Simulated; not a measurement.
# Al/MgO/Ti: conductance against the thickness of the layer, part 5 of 6

Aim: the conductance of Al/MgO/Ti junctions as the barrier thickens. The lower electrode is Al fcc(111), the upper one Ti hcp(0001); the barrier is MgO rock salt(111) (Mg and O faces). In the first transport cell, after relaxation, the nearest pair of electrode and barrier is Al–Mg at 2.94 Å, at a slant, at the lower face and Ti–O at 2.19 Å, at a slant, at the upper one. All share a net of side 2.857 Å, which strains the lower electrode by +0.0 %, the upper one by -2.5 % and the barrier by -4.9 %, against typed lattice constants near PBE's. The first steps treat the bulk electrodes alone.

PBE DFT, plane waves, PAW files (the session's first sound run).

So far, transmission at the Fermi level (a spin, zone mean): step 5 (the open system: T(E)) 7.7e-4; step 6 (conductance, atomic planes in the barrier 4, gap between the electrodes 7.62 Å) 0.00769; step 7 (conductance, 25 atoms) 8.0e-4; step 8 (conductance, atomic planes in the barrier 8, gap between the electrodes 12.62 Å) 9.9e-5. Also channels of the lower lead: step 5 1.37; step 7 1.32.

## 9. Conductance on a fine mesh, atomic planes in the barrier 12, gap between the electrodes 17.62 Å

Level of this step: PBE DFT, plane waves, PAW files; ballistic transmission by layer matching between semi-infinite leads.

System of this step: Al/MgO/Ti. The cell holds 31 atoms: 8 Al, 6 Mg, 6 O and 11 Ti. Its edges and angles: a = 2.857 Å, b = 2.857 Å, c = 71.704 Å, α = 90.0°, β = 90.0°, γ = 120.0°. Regions: left electrode, 8 atoms (8 Al); barrier, 12 atoms (6 Mg and 6 O); right electrode, 11 atoms (11 Ti). Vacuum lies along c.

Barrier layers are added or taken out in the middle, and the relaxed faces stay.

input.yaml

```yaml
crystal:
  lattice:
    - [2.857, 0.0, 0.0]
    - [-1.4285, 2.4742345786, 0.0]
    - [0.0, 0.0, 71.7038138411]
  atoms:
    - { symbol: Al, position: [0.66666667, 0.33333333, 0.097623817] }
    - { symbol: Al, position: [0.0, 0.0, 0.1300833374] }
    - { symbol: Al, position: [0.33333333, 0.66666667, 0.1625428577] }
    - { symbol: Al, position: [0.66666667, 0.33333333, 0.1950023781] }
    - { symbol: Al, position: [0.0, 0.0, 0.2274618984] }
    - { symbol: Al, position: [0.33333333, 0.66666667, 0.2599214188] }
    - { symbol: Al, position: [0.66666667, 0.33333333, 0.2923809391] }
    - { symbol: Al, position: [0.0, 0.0, 0.3249754953] }
    - { symbol: Mg, position: [0.33333333, 0.66666667, 0.3589813669] }
    - { symbol: O, position: [0.66666667, 0.33333333, 0.3768378725] }
    - { symbol: Mg, position: [0.0, 0.0, 0.3941631526] }
    - { symbol: O, position: [0.33333333, 0.66666667, 0.4116197397] }
    - { symbol: Mg, position: [0.66666667, 0.33333333, 0.4290087073] }
    - { symbol: O, position: [0.0, 0.0, 0.4464652944] }
    - { symbol: Mg, position: [0.33333333, 0.66666667, 0.463854262] }
    - { symbol: O, position: [0.66666667, 0.33333333, 0.4813108491] }
    - { symbol: Mg, position: [0.0, 0.0, 0.4986998167] }
    - { symbol: O, position: [0.33333333, 0.66666667, 0.5161564038] }
    - { symbol: Mg, position: [0.66666667, 0.33333333, 0.5335453714] }
    - { symbol: O, position: [0.0, 0.0, 0.5506878942] }
    - { symbol: Ti, position: [0.33333333, 0.66666667, 0.5706877609] }
    - { symbol: Ti, position: [0.0, 0.0, 0.6031833623] }
    - { symbol: Ti, position: [0.33333333, 0.66666667, 0.6364270091] }
    - { symbol: Ti, position: [0.0, 0.0, 0.6696706558] }
    - { symbol: Ti, position: [0.33333333, 0.66666667, 0.7029143026] }
    - { symbol: Ti, position: [0.0, 0.0, 0.7361579493] }
    - { symbol: Ti, position: [0.33333333, 0.66666667, 0.769401596] }
    - { symbol: Ti, position: [0.0, 0.0, 0.8026452428] }
    - { symbol: Ti, position: [0.33333333, 0.66666667, 0.8358888895] }
    - { symbol: Ti, position: [0.0, 0.0, 0.8691325363] }
    - { symbol: Ti, position: [0.33333333, 0.66666667, 0.902376183] }
kpoints:
  mp_grid: { grid: [12, 12, 1] }
scf:
  occupations: { method: fermi_dirac, width: 0.1 }
  max_iter: 150
hamiltonian:
  xc: pbe
output:
  transmission:
    kmesh: [36, 36]
    e_range: [-0.26, 0.27]
    de: 0.0375
    leads: [[3, 4], [25, 27]]
```

Launch:

```sh
$ dft run input.yaml --threads 4 --pin off --max-ram 12288MiB --backend cpu --events-out ev --progress --plain --runs-dir out
```

Numbers of over 12 decimals in the logs are rounded to 6 here.

Log:

```text
[...]
Crystal: 31 atoms, lattice volume = 506.866 Å³
Basis set: ecut = 420 eV, 9959 PW (Γ)
Bands: 157, of which v1, the nominal top of the filled ones, is band 126 counted from 1 (125 counted from 0)
Symmetry: 6 space group operations
[...]
k-points: 19 of 144 (time reversal used)
[...]
channels       : 1.324846e0 a spin
[...]
slowest decay  : 0.0221 /Å at (0.3056, 0.2778)
[...]
filled         : 37.6 meV under the level at which it is neutral
    channels       : 6.064815e-1 a spin
[...]
slowest decay  : 0.0219 /Å at (0.3889, 0.1667)
  junction   : crystal 0 to crystal 1, 15.84 to 49.91 Å
    transmission   : 2.571117e-6 a spin
[...]
resistance     : 3.5824e2 Ω µm² beyond half of each lead's own
[key lines of the parts left out:]
SCF converged after 10 iterations
Free energy (F): -46758.593121 eV
Fermi energy:    9.109943 eV
```

It took 2.7 min on 4 threads of Arm Neoverse V2, shared host; peak memory 2.4 GiB.

G = 2.8e9 S/m² (1/G = 358 Ω µm²), 0.026 times the step before of this kind. The largest error estimate is 10 %. In the worse lead the potential repeats within 12 meV, which the program lets pass.

## 10. Conductance, atomic planes in the barrier 14, gap between the electrodes 20.12 Å

System of this step: Al/MgO/Ti. The cell holds 33 atoms: 8 Al, 7 Mg, 7 O and 11 Ti. Cell: a = 2.857 Å, b = 2.857 Å, c = 74.202 Å, α = 90.0°, β = 90.0°, γ = 120.0°. Regions: left electrode, 8 atoms (8 Al); barrier, 14 atoms (7 Mg and 7 O); right electrode, 11 atoms (11 Ti). Vacuum lies along c.

Barrier layers are added or taken out in the middle, and the relaxed faces stay.

input.yaml

```yaml
crystal:
  lattice:
    - [2.857, 0.0, 0.0]
    - [-1.4285, 2.4742345786, 0.0]
    - [0.0, 0.0, 74.2023730079]
  atoms:
    - { symbol: Al, position: [0.66666667, 0.33333333, 0.0943366056] }
    - { symbol: Al, position: [0.0, 0.0, 0.1257031417] }
    - { symbol: Al, position: [0.33333333, 0.66666667, 0.1570696777] }
    - { symbol: Al, position: [0.66666667, 0.33333333, 0.1884362137] }
    - { symbol: Al, position: [0.0, 0.0, 0.2198027497] }
    - { symbol: Al, position: [0.33333333, 0.66666667, 0.2511692857] }
    - { symbol: Al, position: [0.66666667, 0.33333333, 0.2825358217] }
    - { symbol: Al, position: [0.0, 0.0, 0.3140328466] }
    - { symbol: Mg, position: [0.33333333, 0.66666667, 0.3468936647] }
    - { symbol: O, position: [0.66666667, 0.33333333, 0.364148902] }
    - { symbol: Mg, position: [0.0, 0.0, 0.3808908013] }
    - { symbol: O, position: [0.33333333, 0.66666667, 0.3977595863] }
    - { symbol: Mg, position: [0.66666667, 0.33333333, 0.4145630286] }
    - { symbol: O, position: [0.0, 0.0, 0.4314318135] }
    - { symbol: Mg, position: [0.33333333, 0.66666667, 0.4482352559] }
    - { symbol: O, position: [0.66666667, 0.33333333, 0.4651040408] }
    - { symbol: Mg, position: [0.0, 0.0, 0.4819074831] }
    - { symbol: O, position: [0.33333333, 0.66666667, 0.498776268] }
    - { symbol: Mg, position: [0.66666667, 0.33333333, 0.5155797104] }
    - { symbol: O, position: [0.0, 0.0, 0.5324484953] }
    - { symbol: Mg, position: [0.33333333, 0.66666667, 0.5492519376] }
    - { symbol: O, position: [0.66666667, 0.33333333, 0.5658172335] }
    - { symbol: Ti, position: [0.0, 0.0, 0.5851436601] }
    - { symbol: Ti, position: [0.66666667, 0.33333333, 0.6165450623] }
    - { symbol: Ti, position: [0.0, 0.0, 0.6486693214] }
    - { symbol: Ti, position: [0.66666667, 0.33333333, 0.6807935806] }
    - { symbol: Ti, position: [0.0, 0.0, 0.7129178397] }
    - { symbol: Ti, position: [0.66666667, 0.33333333, 0.7450420988] }
    - { symbol: Ti, position: [0.0, 0.0, 0.7771663579] }
    - { symbol: Ti, position: [0.66666667, 0.33333333, 0.809290617] }
    - { symbol: Ti, position: [0.0, 0.0, 0.8414148761] }
    - { symbol: Ti, position: [0.66666667, 0.33333333, 0.8735391352] }
    - { symbol: Ti, position: [0.0, 0.0, 0.9056633944] }
kpoints:
  mp_grid: { grid: [12, 12, 1] }
scf:
  occupations: { method: fermi_dirac, width: 0.1 }
  max_iter: 150
hamiltonian:
  xc: pbe
output:
  transmission:
    kmesh: [36, 36]
    e_range: [-0.26, 0.27]
    de: 0.0375
    leads: [[3, 4], [27, 29]]
```

Log:

```text
[...]
Crystal: 33 atoms, lattice volume = 524.528 Å³
Basis set: ecut = 420 eV, 10303 PW (Γ)
Bands: 167, of which v1, the nominal top of the filled ones, is band 134 counted from 1 (133 counted from 0)
Symmetry: 6 space group operations
[...]
k-points: 19 of 144 (time reversal used)
[...]
channels       : 1.324846e0 a spin
[...]
slowest decay  : 0.0222 /Å at (0.3056, 0.2778)
[...]
filled         : 37.6 meV under the level at which it is neutral
    channels       : 6.064815e-1 a spin
[...]
slowest decay  : 0.0219 /Å at (0.3889, 0.1667)
  junction   : crystal 0 to crystal 1, 15.84 to 52.41 Å
    transmission   : 4.665943e-7 a spin
[...]
resistance     : 1.9731e3 Ω µm² beyond half of each lead's own
[key lines of the parts left out:]
SCF converged after 10 iterations
Free energy (F): -49252.604549 eV
Fermi energy:    9.228142 eV
```

It took 3 min on 4 threads; peak memory 2.6 GiB; 11 min of CPU time.

One spin. Transmission, zone mean against energy, zero at the Fermi level:

```
energy (eV)  transmission, zone mean
     -0.260                   9.7e-8
     -0.223                   1.5e-7
     -0.185                   2.4e-7
     -0.147                   2.9e-7
     -0.110                   3.4e-7
     -0.072                   3.9e-7
     -0.035                   4.3e-7
      0.003                   4.7e-7
      0.040                   5.1e-7
      0.077                   5.4e-7
      0.115                   5.7e-7
      0.152                   6.1e-7
      0.190                   6.4e-7
      0.228                   6.5e-7
      0.265                   6.9e-7
```

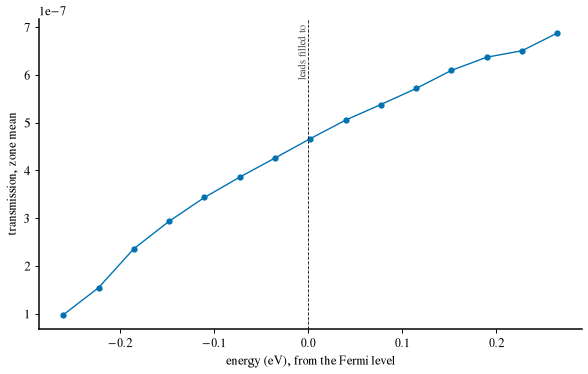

Transmission, zone mean against energy.

G = 5.1e8 S/m² (1/G = 1973 Ω µm²), 0.18 times the step before of this kind. The largest error estimate is 9.6 %, from the mesh across the current. In the worse lead the potential repeats within 12 meV, which the program lets pass.

## 11. Conductance, atomic planes in the barrier 16, gap between the electrodes 22.62 Å

System of this step: Al/MgO/Ti. The cell holds 35 atoms: 8 Al, 8 Mg, 8 O and 11 Ti. Its edges and angles: a = 2.857 Å, b = 2.857 Å, c = 76.701 Å, α = 90.0°, β = 90.0°, γ = 120.0°. Regions: left electrode, 8 atoms (8 Al); barrier, 16 atoms (8 Mg and 8 O); right electrode, 11 atoms (11 Ti). Vacuum lies along c.

Barrier layers are added or taken out in the middle, and the relaxed faces stay.

input.yaml

```yaml
crystal:
  lattice:
    - [2.857, 0.0, 0.0]
    - [-1.4285, 2.4742345786, 0.0]
    - [0.0, 0.0, 76.7009321746]
  atoms:
    - { symbol: Al, position: [0.66666667, 0.33333333, 0.0912635584] }
    - { symbol: Al, position: [0.0, 0.0, 0.1216083187] }
    - { symbol: Al, position: [0.33333333, 0.66666667, 0.1519530791] }
    - { symbol: Al, position: [0.66666667, 0.33333333, 0.1822978394] }
    - { symbol: Al, position: [0.0, 0.0, 0.2126425997] }
    - { symbol: Al, position: [0.33333333, 0.66666667, 0.2429873601] }
    - { symbol: Al, position: [0.66666667, 0.33333333, 0.2733321204] }
    - { symbol: Al, position: [0.0, 0.0, 0.303803119] }
    - { symbol: Mg, position: [0.33333333, 0.66666667, 0.3355934846] }
    - { symbol: O, position: [0.66666667, 0.33333333, 0.3522866266] }
    - { symbol: Mg, position: [0.0, 0.0, 0.3684831529] }
    - { symbol: O, position: [0.33333333, 0.66666667, 0.3848024314] }
    - { symbol: Mg, position: [0.66666667, 0.33333333, 0.4010584958] }
    - { symbol: O, position: [0.0, 0.0, 0.4173777743] }
    - { symbol: Mg, position: [0.33333333, 0.66666667, 0.4336338387] }
    - { symbol: O, position: [0.66666667, 0.33333333, 0.4499531172] }
    - { symbol: Mg, position: [0.0, 0.0, 0.4662091816] }
    - { symbol: O, position: [0.33333333, 0.66666667, 0.4825284601] }
    - { symbol: Mg, position: [0.66666667, 0.33333333, 0.4987845245] }
    - { symbol: O, position: [0.0, 0.0, 0.515103803] }
    - { symbol: Mg, position: [0.33333333, 0.66666667, 0.5313598674] }
    - { symbol: O, position: [0.66666667, 0.33333333, 0.5476791459] }
    - { symbol: Mg, position: [0.0, 0.0, 0.5639352103] }
    - { symbol: O, position: [0.33333333, 0.66666667, 0.579960886] }
    - { symbol: Ti, position: [0.66666667, 0.33333333, 0.5986577477] }
    - { symbol: Ti, position: [0.33333333, 0.66666667, 0.6290362384] }
    - { symbol: Ti, position: [0.66666667, 0.33333333, 0.6601140388] }
    - { symbol: Ti, position: [0.33333333, 0.66666667, 0.6911918391] }
    - { symbol: Ti, position: [0.66666667, 0.33333333, 0.7222696395] }
    - { symbol: Ti, position: [0.33333333, 0.66666667, 0.7533474398] }
    - { symbol: Ti, position: [0.66666667, 0.33333333, 0.7844252402] }
    - { symbol: Ti, position: [0.33333333, 0.66666667, 0.8155030406] }
    - { symbol: Ti, position: [0.66666667, 0.33333333, 0.8465808409] }
    - { symbol: Ti, position: [0.33333333, 0.66666667, 0.8776586413] }
    - { symbol: Ti, position: [0.66666667, 0.33333333, 0.9087364416] }
kpoints:
  mp_grid: { grid: [12, 12, 1] }
scf:
  occupations: { method: fermi_dirac, width: 0.1 }
  max_iter: 150
hamiltonian:
  xc: pbe
output:
  transmission:
    kmesh: [36, 36]
    e_range: [-0.26, 0.27]
    de: 0.0375
    leads: [[3, 4], [29, 31]]
```

Log:

```text
[...]
Crystal: 35 atoms, lattice volume = 542.190 Å³
Basis set: ecut = 420 eV, 10649 PW (Γ)
Bands: 177, of which v1, the nominal top of the filled ones, is band 142 counted from 1 (141 counted from 0)
Symmetry: 6 space group operations
[...]
k-points: 19 of 144 (time reversal used)
[...]
channels       : 1.324846e0 a spin
[...]
slowest decay  : 0.0222 /Å at (0.3056, 0.2778)
[...]
filled         : 37.6 meV under the level at which it is neutral
    channels       : 6.064815e-1 a spin
[...]
slowest decay  : 0.0219 /Å at (0.3889, 0.1667)
  junction   : crystal 0 to crystal 1, 15.84 to 54.90 Å
    transmission   : 8.782978e-8 a spin
[...]
resistance     : 1.0472e4 Ω µm² beyond half of each lead's own
[key lines of the parts left out:]
SCF converged after 11 iterations
Free energy (F): -51746.616008 eV
Fermi energy:    9.338552 eV
```

Wall time 3.4 min (4 threads); peak memory 2.8 GiB; 12 min of CPU time.

G = 9.5e7 S/m² (1/G = 10472 Ω µm²), 0.19 times the step before of this kind. The largest error estimate is 12 %, from the mesh across the current. In the worse lead the potential repeats within 11 meV, which the program lets pass.

## 12. Conductance, atomic planes in the barrier 18, gap between the electrodes 25.11 Å

System of this step: Al/MgO/Ti. The cell holds 37 atoms: 8 Al, 9 Mg, 9 O and 11 Ti. Cell: a = 2.857 Å, b = 2.857 Å, c = 79.199 Å, α = 90.0°, β = 90.0°, γ = 120.0°. Regions: left electrode, 8 atoms (8 Al); barrier, 18 atoms (9 Mg and 9 O); right electrode, 11 atoms (11 Ti). Vacuum lies along c.

Barrier layers are added or taken out in the middle, and the relaxed faces stay.

input.yaml

```yaml
crystal:
  lattice:
    - [2.857, 0.0, 0.0]
    - [-1.4285, 2.4742345786, 0.0]
    - [0.0, 0.0, 79.1994913414]
  atoms:
    - { symbol: Al, position: [0.66666667, 0.33333333, 0.088384406] }
    - { symbol: Al, position: [0.0, 0.0, 0.11777186] }
    - { symbol: Al, position: [0.33333333, 0.66666667, 0.1471593139] }
    - { symbol: Al, position: [0.66666667, 0.33333333, 0.1765467679] }
    - { symbol: Al, position: [0.0, 0.0, 0.2059342219] }
    - { symbol: Al, position: [0.33333333, 0.66666667, 0.2353216758] }
    - { symbol: Al, position: [0.66666667, 0.33333333, 0.2647091298] }
    - { symbol: Al, position: [0.0, 0.0, 0.2942188394] }
    - { symbol: Mg, position: [0.33333333, 0.66666667, 0.3250062932] }
    - { symbol: O, position: [0.66666667, 0.33333333, 0.3411728055] }
    - { symbol: Mg, position: [0.0, 0.0, 0.3568583691] }
    - { symbol: O, position: [0.33333333, 0.66666667, 0.3726628125] }
    - { symbol: Mg, position: [0.66666667, 0.33333333, 0.388406036] }
    - { symbol: O, position: [0.0, 0.0, 0.4042104793] }
    - { symbol: Mg, position: [0.33333333, 0.66666667, 0.4199537028] }
    - { symbol: O, position: [0.66666667, 0.33333333, 0.4357581461] }
    - { symbol: Mg, position: [0.0, 0.0, 0.4515013697] }
    - { symbol: O, position: [0.33333333, 0.66666667, 0.467305813] }
    - { symbol: Mg, position: [0.66666667, 0.33333333, 0.4830490365] }
    - { symbol: O, position: [0.0, 0.0, 0.4988534798] }
    - { symbol: Mg, position: [0.33333333, 0.66666667, 0.5145967033] }
    - { symbol: O, position: [0.66666667, 0.33333333, 0.5304011467] }
    - { symbol: Mg, position: [0.0, 0.0, 0.5461443702] }
    - { symbol: O, position: [0.33333333, 0.66666667, 0.5619488135] }
    - { symbol: Mg, position: [0.66666667, 0.33333333, 0.577692037] }
    - { symbol: O, position: [0.0, 0.0, 0.5932121401] }
    - { symbol: Ti, position: [0.33333333, 0.66666667, 0.6113191593] }
    - { symbol: Ti, position: [0.0, 0.0, 0.6407392796] }
    - { symbol: Ti, position: [0.33333333, 0.66666667, 0.6708366478] }
    - { symbol: Ti, position: [0.0, 0.0, 0.7009340161] }
    - { symbol: Ti, position: [0.33333333, 0.66666667, 0.7310313844] }
    - { symbol: Ti, position: [0.0, 0.0, 0.7611287526] }
    - { symbol: Ti, position: [0.33333333, 0.66666667, 0.7912261209] }
    - { symbol: Ti, position: [0.0, 0.0, 0.8213234892] }
    - { symbol: Ti, position: [0.33333333, 0.66666667, 0.8514208574] }
    - { symbol: Ti, position: [0.0, 0.0, 0.8815182257] }
    - { symbol: Ti, position: [0.33333333, 0.66666667, 0.911615594] }
kpoints:
  mp_grid: { grid: [12, 12, 1] }
scf:
  occupations: { method: fermi_dirac, width: 0.1 }
  max_iter: 150
hamiltonian:
  xc: pbe
output:
  transmission:
    kmesh: [36, 36]
    e_range: [-0.26, 0.27]
    de: 0.0375
    leads: [[3, 4], [31, 33]]
```

Log:

```text
[...]
Crystal: 37 atoms, lattice volume = 559.852 Å³
Basis set: ecut = 420 eV, 10993 PW (Γ)
Bands: 187, of which v1, the nominal top of the filled ones, is band 150 counted from 1 (149 counted from 0)
Symmetry: 6 space group operations
[...]
k-points: 19 of 144 (time reversal used)
[...]
channels       : 1.324846e0 a spin
[...]
slowest decay  : 0.0222 /Å at (0.3056, 0.2778)
[...]
filled         : 37.6 meV under the level at which it is neutral
    channels       : 6.064815e-1 a spin
[...]
slowest decay  : 0.0219 /Å at (0.3889, 0.1667)
  junction   : crystal 0 to crystal 1, 15.84 to 57.40 Å
    transmission   : 1.694348e-8 a spin
[...]
resistance     : 5.4215e4 Ω µm² beyond half of each lead's own
[key lines of the parts left out:]
SCF converged after 11 iterations
Free energy (F): -54240.627429 eV
Fermi energy:    9.442043 eV
```

It took 4 min on 4 threads; peak memory 3 GiB.

G = 1.8e7 S/m² (1/G = 54215 Ω µm²), 0.19 times the step before of this kind. Apart from band edges and resonances, the largest error estimate is 14 %, from the mesh across the current. For edges and narrow resonances that could lie between the energies solved the program puts 90 %, while dropping every other energy moves G by 0.1 %. In the worse lead the potential repeats within 12 meV, which the program lets pass, though it still puts 5.5 % of error on the junction's conductance through them.

[end of part 5 of 6]

[Logs are printed without paths, hosts, clocks, repeated set-up lines and the standing remarks that a program may print on its own settings, such as how far it seeks lower states.]

[Hosts, paths, dates, database ids (printed as entryN), source tags and the programs' standing remarks are cut or masked in the printed files.]
